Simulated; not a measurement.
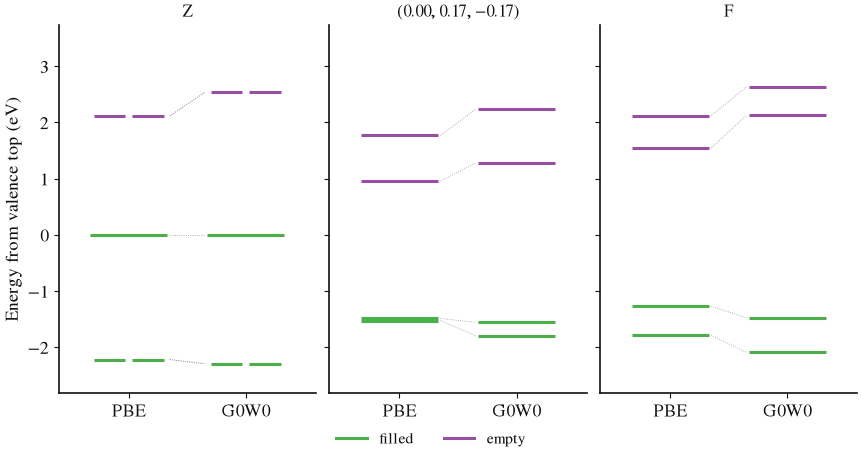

Levels at Z, (0.00, 0.17, −0.17) and F in PBE and in G0W0, each set counted from its own valence top. Degenerate partners of corrected states are drawn at the same energy at named points, and can be missing at the others. In reduced coordinates of the cell that was run, Z is (0.5, 0.5, 0.5) and F is (0.5, 0.5, 0).

System: MoS2, space group R3m (No. 160), 3 atoms in the primitive cell, relaxed with r2SCAN+rVV10; a = 3.175 Å, c = 18.582 Å (hexagonal axes). Starting point: PBE, built-in PAW set, no spin polarisation, no spin-orbit coupling, 6×6×6 k mesh, 420 eV cutoff, fixed occupations. Many-body step: G0W0 with empty bands 122, screening cutoff 100 eV and frequency treatment contour deformation.

**By how much does the gap open?**

Over the k points that were corrected, the smallest gap goes from 0.95 eV in PBE (Z to (0.00, 0.17, −0.17)) to 1.28 eV in G0W0 (Z to (0.00, 0.17, −0.17)), a change of +0.33 eV (+34 %).

**Is the correction a rigid shift of the empty levels?**

Counted from the valence top, the lowest empty level moves by +0.42 eV at Z, +0.33 eV at (0.00, 0.17, −0.17) and +0.58 eV at F; over the 17 points that were corrected the shifts run from +0.32 to +0.58 eV: a spread of 0.26 eV on a mean of 0.43 eV, so one scissor shift doesn't describe this level. Only two empty levels a point were corrected, so a higher one could drop under them. At (0.33, −0.50, −0.50) two empty levels change order: the one that is lowest in PBE moves by +0.47 eV. The top filled level also moves against the valence top, by −0.21 eV at F.

**What are the quasiparticle weights at the band edges?**

The quasiparticle weight (renormalisation factor) lies between 0.72 and 0.75 for the top filled and first empty levels.

| k point | PBE direct gap (eV) | G0W0 direct gap (eV) |
| --- | --- | --- |
| Z | 2.11 | 2.53 |
| (0.00, 0.17, −0.17) | 2.44 | 2.84 |
| F | 2.81 | 3.60 |

Spin-orbit coupling is left out, which matters for Mo. The k mesh is thin for GW. Bands, cutoffs and mesh are finite, so these values aren't at the basis limit.

Run time: the run behind this (3 atoms in its input) took 2.1 min of wall time on one NVIDIA H100 GPU, with 2 threads of AMD EPYC 7R13 (Zen 3). The host was shared, so the time is rough. The program was a development build.
